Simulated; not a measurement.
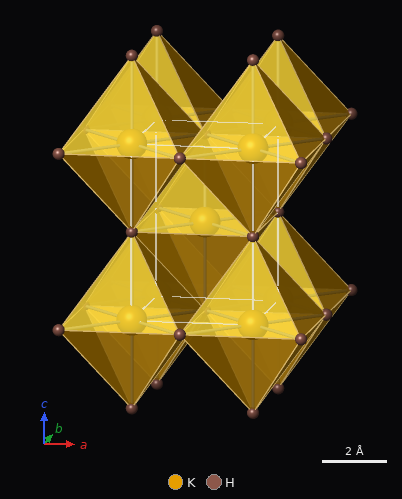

A polyhedral picture of a crystal structure, seen slightly off an axis. Lines trace the edges of the conventional unit cell. Some neighbours outside the box are added.

KH, space group Immm (No. 71), a = 3.891 Å, b = 4.111 Å, c = 5.658 Å, α = 90.00°, β = 90.00°, γ = 90.00°. It derives from a structure type filled with these elements by a generator (whether the compound takes this form wasn't checked). The cell was then strained or its atoms displaced on purpose. A calculation with the program used it as input.

This one geometry was computed with an electronic-structure code (DFT, plane waves, PAW) at three levels of theory: r2SCAN, PBE and HSE06. It was relaxed with r2SCAN and then strained.

Question: How does the band gap change with the level of theory?

Answer: PBE: a gap of 3.31 eV, indirect; r2SCAN: a gap of 3.76 eV, indirect; HSE06: a gap of 4.37 eV, indirect.

Question: Collect the results in a table.

Answer:
| level | cutoff (eV) | k-mesh of the run's cell | gap (eV) | pressure (GPa) |
| --- | --- | --- | --- | --- |
| r2SCAN | 500 | 8×8×8 | 3.76 | 0.0 |
| PBE | 420 | 8×8×8 | 3.31 | 0.3 |
| HSE06 | 420 | 6×6×6 | 4.37 | 0.1 |

Gaps are taken on the k-mesh or band path of each run.

Wall-clock times with 2 atoms in the input: PBE single point, 0.72 s; r2SCAN single point, 1.8 s; HSE06 single point, 17 s. They ran on 4 threads (processor not recorded). Launch command: `dft run input.yaml --threads 4 --pin off --max-ram 3686MiB --backend cpu --events-out ev --progress --plain --runs-dir out`. Each time covers all that its run computed. The program was a development build.
